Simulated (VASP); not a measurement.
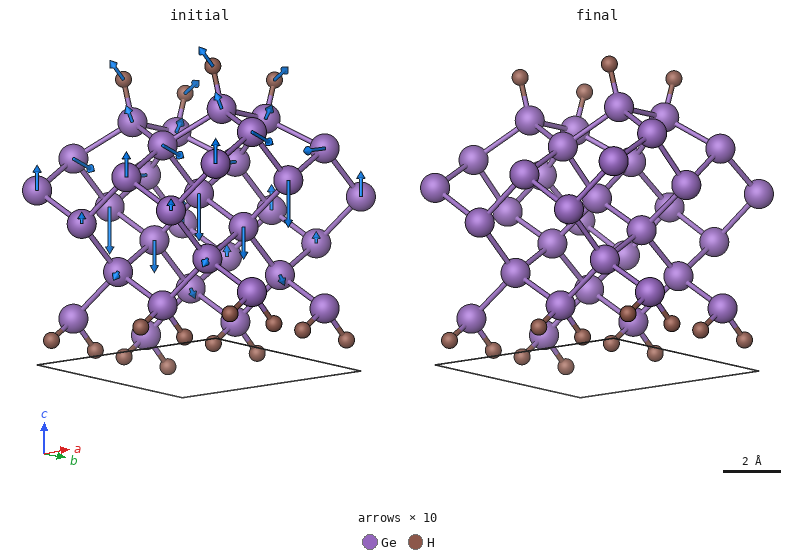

The structure of a slab of composition Ge₂H before (left) and after (right) a relaxation, at one scale. The blue arrows give the displacements, 10 times their true length.

The picture is a ball-and-stick view of the cell of the calculation, outlined in the plane, without the vacuum (origin shifted), seen from a free direction.

The run lets the atoms move in a fixed cell. 12 atoms are held fixed.

These are results of Kohn-Sham DFT of a periodic cell, PBE, VASP PAW PBE potentials, minimal in VASP, not measurements.

Input file:
```
SYSTEM = Ge2H
ALGO = Normal ; EDIFF = 1E-6
EDIFFG = -0.005 ; ENCUT = 300
GGA = PE ; IBRION = 2
ISIF = 2 ; ISMEAR = 0
KPAR = 4 ; LASPH = .TRUE.
LCHARG = .FALSE. ; LREAL = .FALSE.
LWAVE = .FALSE. ; NELM = 60
NSW = 40 ; PREC = Accurate
SIGMA = 0.03
```

Run as
```bash
cat potpaw_PBE.64/Ge/POTCAR potpaw_PBE.64/H/POTCAR > POTCAR
mpirun -np 4 vasp_std > vasp.out
```

Question: Summarise the run.

Answer: The energy falls by 0.399 eV per cell of the calculation in 26 geometry steps. Largest force component left free by the constraints: 0.79 eV/Å at the start, 0.0045 eV/Å at the end. The largest moves, 0.17 Å, are those of Ge atoms. Largest moves by element: Ge 0.17 Å, H 0.10 Å. The cell stays as it was. Near-neighbour distances that change, for instance: Ge–Ge 2.460 → 2.535 Å, Ge–Ge 2.495 → 2.530 Å, Ge–Ge 2.495 → 2.465 Å, Ge–H 1.553 → 1.568 Å. Among the angles between lasting bonds that change: Ge–Ge–Ge 109.5° → 100.8°, Ge–Ge–Ge 109.5° → 117.2°, Ge–Ge–Ge 90.6° → 97.3°.

Time and hardware: the PBE relaxation behind this (36 atoms in its input) took 44 min of wall time on 4 MPI ranks of AMD EPYC 9R45 (Zen 5). The host was shared with other jobs.
